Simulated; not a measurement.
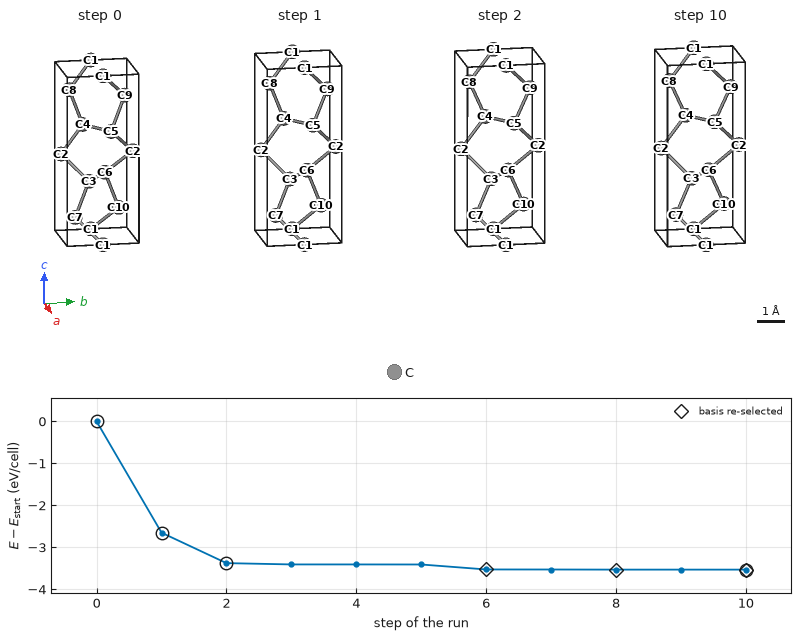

Frames of a relaxation of crystalline C (a generated structure, set up in Pnnn) (coarse preliminary run), marked on the history of the run. Style: ball-and-stick. Shown: the cell of the calculation, slightly off an axis.

The calculation used DFT PBE, scalar-relativistic, plane waves, PAW.

The input:
```yaml
crystal:
  lattice:
    - [2.54223885, 0.0, 0.0]
    - [0.0, 2.79659469, 0.0]
    - [0.0, 0.0, 6.66855854]
  atoms:
    - { symbol: C, position: [0.0, 0.5, 0.0] }
    - { symbol: C, position: [0.5, 0.0, 0.5] }
    - { symbol: C, position: [0.75448572, 0.34510353, 0.35547851] }
    - { symbol: C, position: [0.24551428, 0.34510353, 0.64452149] }
    - { symbol: C, position: [0.75448572, 0.65489647, 0.64452149] }
    - { symbol: C, position: [0.24551428, 0.65489647, 0.35547851] }
    - { symbol: C, position: [0.74551428, 0.15489647, 0.14452149] }
    - { symbol: C, position: [0.25448572, 0.15489647, 0.85547851] }
    - { symbol: C, position: [0.74551428, 0.84510353, 0.85547851] }
    - { symbol: C, position: [0.25448572, 0.84510353, 0.14452149] }
basis:
  ecutwfc: 420
kpoints:
  mp_grid: { grid: [6, 6, 4] }
hamiltonian:
  xc: pbe
scf:
  occupations: { method: gaussian, width: 0.1 }
  lower_state_search: "off"
output:
  forces: true
  stress: true
  eigenvalues: true
relax:
  adjacent_minimum: "off"
  f_tol: 0.04
  max_steps: 70
  cell: { stress_tol: 0.4 }
```

Command:
```bash
dft run input.yaml --threads 1 --pin off --max-ram 2560MiB --backend cpu --events-out ev --progress --plain --runs-dir out
```

Describe the path.

After 7 accepted moves (10 points after the start) the energy has fallen by 3.528 eV per cell of the calculation. Largest force component: 3 eV/Å at the start, 0.00053 eV/Å at the end. Pressure: 86.62 GPa at the start and 0.00 GPa at the end. At 3 points the geometry stayed and the basis and grid were re-selected for the new cell (energy shift of 0.118 eV per cell of the calculation at most each time). The largest moves relative to the cell, 0.083 Å, are those of 8 atoms (C3, C4, C5, C6 and others). C9 goes roughly along [2 1 −1]. Cell: a 2.542 → 2.591 Å (+1.9 %), b 2.797 → 3.031 Å (+8.4 %), c 6.669 → 7.150 Å (+7.2 %). Volume +18.4 %. Near-neighbour distances that change, for instance: C1–C10 1.510 → 1.646 Å, C3–C6 1.519 → 1.642 Å, C3–C6 (another image) 1.557 → 1.514 Å, C3–C7 1.504 → 1.515 Å. Among the angles between lasting bonds that change: C3–C2–C5 129.2° → 136.6°, C5–C4–C8 100.6° → 106.5°, C2–C4–C5 90.0° → 95.0°. The space group stays Pnnn (No. 48). Energy changes below include the shifts from bases selected anew. From step 0 to 1: C atoms move most (0.04 Å), volume +8.7 %, energy −2.648 eV per cell of the calculation. From step 1 to 2: C atoms move most (0.04 Å), volume +7.1 %, energy −0.725 eV per cell of the calculation. From step 2 to 10: volume +1.7 %, energy −0.155 eV per cell of the calculation.

```
step  E − E(0), meV/atom  largest force component, eV/Å  pressure, GPa  volume, Å³/atom                      note
   0                0.00                         3.0242          86.62            4.741                          
   1             -264.85                         1.4906          32.99            5.156                          
   2             -337.37                         0.4344           2.79            5.522                          
   3             -340.47                         0.0447          -0.07            5.574                          
   4             -340.48                         0.0570           0.30            5.575                          
   5             -340.61                         0.0032           0.03            5.575                          
   6             -352.43                         0.0131           2.83            5.575  same geometry, new basis
   7             -352.55                         0.0039           0.20            5.612                          
   8             -352.83                         0.0041           0.22            5.612  same geometry, new basis
   9             -352.81                         0.0005           0.00            5.615                          
  10             -352.83                         0.0005           0.00            5.615  same geometry, new basis
```

Cost: the PBE cell relaxation behind this (10 atoms in its input) needed 52 s (wall time) on one thread of Arm Neoverse V1, with a peak memory of 0.34 GiB. The host was shared with other jobs. The program was a development build.
